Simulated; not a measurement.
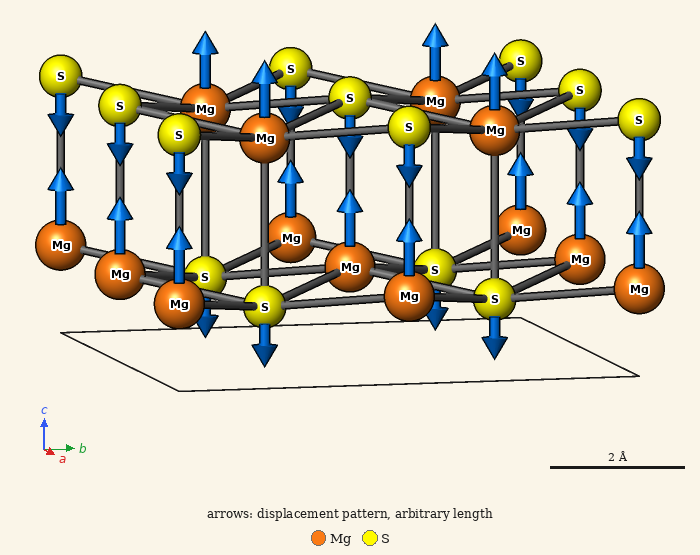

Normal modes of a free-standing layer of MgS (a generated structure), space group P4/nmm (No. 129), at the zone centre. The optical levels lie at 134 (×2), 206, 248, 284 (×2), 297 (×2), 338 cm⁻¹. One mode is drawn. The blue arrows are the displacements of the atoms (eigenvector over the root of the mass), of arbitrary overall length and sign. A ball-and-stick model of the 2 × 2 repeat of the cell, outlined in the plane, without the vacuum, seen slightly off an axis.

Theory: DFT PBE+D3(BJ), scalar-relativistic, plane waves, PAW. Settings: plane-wave cutoff 420 eV; k-point mesh 6 × 6 × 1; occupations fixed; no spin polarisation.

Frequencies are those without the non-analytic (LO–TO) term.

To which level does it belong?

Answer. The level at 338 cm⁻¹. This is the A₂u mode, the highest optical level, infrared-active by symmetry. The Mg sublattice moves against the S sublattice, along c of the drawn cell; it stretches short Mg–S bonds (2.55 Å); the kinetic energy is shared as Mg 57 %, S 43 %.

Time and hardware: the PBE+D3(BJ) phonon run behind this needed 6.5 min (wall time) on one thread of Arm Neoverse V2, with a peak memory of 1.1 GiB. Launch command: `dft run input.yaml --threads 1 --pin off --max-ram 2560MiB --backend cpu --events-out ev --progress --plain --runs-dir out`. The host was shared, and the program was a development build.
